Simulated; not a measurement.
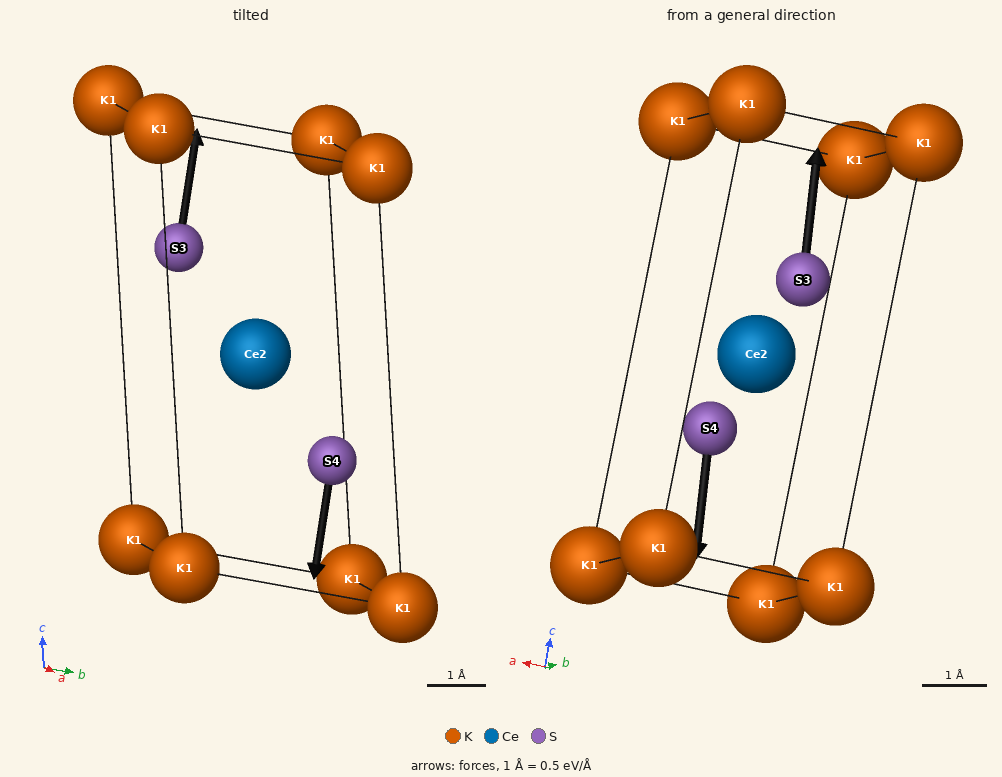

Spheres-only representation of a periodic structure, projected slightly off an axis and from a general direction. The outline marks the simulation cell. The arrows are the computed forces on the atoms.

System: KCeS2. Computational set-up: DFT, PAW plane waves, r2SCAN, plane waves up to 500 eV, k-point mesh 5×5×3, Fermi-Dirac smearing of 0.1 eV, no spin polarisation (a spin-restricted run, not always the ground state).

Is the structure at a minimum of the energy?

No. The atoms still feel forces of up to about 0.86 eV/Å, far above a usual threshold of 0.01 to 0.03 eV/Å.

Name the atom under the greatest force.

S3 and S4, about 0.86 eV/Å.

Provenance: a generated cell, made by putting these elements into a known structure type (the compound may or may not exist in this form); not relaxed. It was the input of a calculation with the program.

Timing: the run behind this (4 atoms in its input) took 31 s (wall time) on one thread (processor not recorded). The program was a development build.
